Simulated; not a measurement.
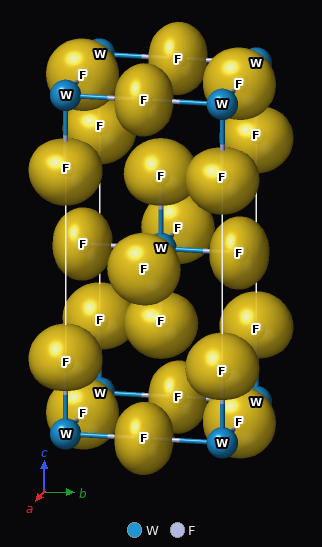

*WF$_{4}$. Isosurface of the ELF at 0.6 (yellow), seen slightly off an axis. Only the valence region is drawn (cores and ρ < 0.01 e/Å³ removed). Sticks mark near contacts.*

Space group I4/mmm; a cell that goes back to a database of computed crystals (as listed there, or changed since), not necessarily the ambient phase; a generated structure, not necessarily the stable one; spin-polarised.

Theory: DFT PBE, scalar-relativistic, plane waves, PAW.

In a PAW calculation such maps are meaningful between the atoms, not at the nuclei.

> Describe the localisation domains.

The ELF exceeds this value in eight regions wrapped around F (the valence shell of each), counted in one cell of 10 atoms. Any copies at cell faces, edges or corners count once. Along the contacts the grid gives the following. W–F (1.90 Å): the ELF peaks at about 0.80 in the valence shell of F, 0.5 Å from its nucleus, and drops to about 0.20 between the two atoms; no localised pair shows between them. W–F (2.03 Å): the ELF peaks at about 0.80 in the valence shell of F, 0.5 Å from its nucleus, and drops to about 0.10 between the two atoms: no shared electron pair shows on this line.

The PBE single point behind this (5 atoms in its input) took 3.5 min on one thread of Arm Neoverse N1, with a peak memory of 0.6 GiB. The command was `dft run input.yaml --threads 1 --pin off --max-ram 2560MiB --backend cpu --events-out ev --progress --plain --runs-dir out`. The host was shared, so the time is rough. The program was a development build.
